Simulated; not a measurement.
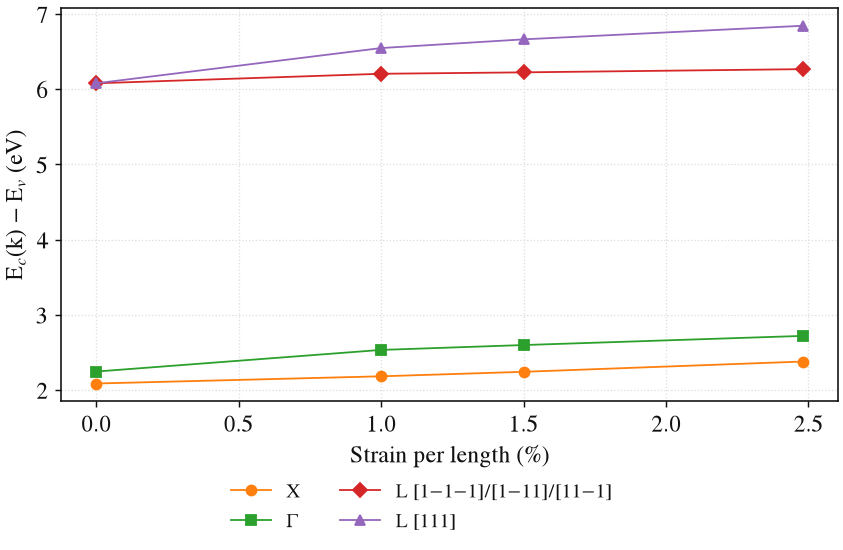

Lowest conduction level at each named k point, counted from the valence-band top at X.

System: fluorite-type SiO$_{2}$, space group Fm-3m, 3 atoms in the primitive cell, relaxed with r2SCAN; unstrained, cubic a = 4.528 Å. The cell is strained biaxially in the (111) plane; the length along [111] and the atoms are relaxed again with r2SCAN. Points keep the names of the unstrained cell; those that the strain makes unlike carry their directions on the cubic axes x, y, z. Method: PBE, built-in PAW set, no spin polarisation, no spin-orbit coupling, 10×10×10 k mesh, 420 eV cutoff, Fermi-Dirac smearing of 0.02 eV.

How does the strain split the L points of the conduction band?

Unstrained, the L points are equivalent. At +2.48 % the lowest conduction level is 6.27 eV at L [1−1−1]/[1−11]/[11−1] and 6.84 eV at L [111] above the valence top, a splitting of 0.58 eV, or 233 meV for each 1 % of strain on average.

Which of these conduction levels is lowest, and does that change?

The lowest is the one at X, over the whole range, so among these points the gap stays direct.

The values:
| strain | X (eV) | Γ (eV) | L [1−1−1]/[1−11]/[11−1] (eV) | L [111] (eV) |
| --- | --- | --- | --- | --- |
| 0 % | 2.09 | 2.24 | 6.08 | 6.08 |
| +1 % | 2.18 | 2.53 | 6.21 | 6.55 |
| +1.5 % | 2.24 | 2.60 | 6.22 | 6.66 |
| +2.48 % | 2.38 | 2.72 | 6.27 | 6.84 |

LDA, GGA and most meta-GGA functionals understate gaps. The cell was built by a generator and needn't be a form met in nature. The usual form of SiO2 is α-quartz.

Cost: 4 timed runs behind this (PBE single point; inputs of 3 atoms) took 0.74 to 2.4 s of wall time each, on 2 to 4 threads of Arm Neoverse V1 (where recorded). Some hosts were shared, so the times are rough. The program was a development build.
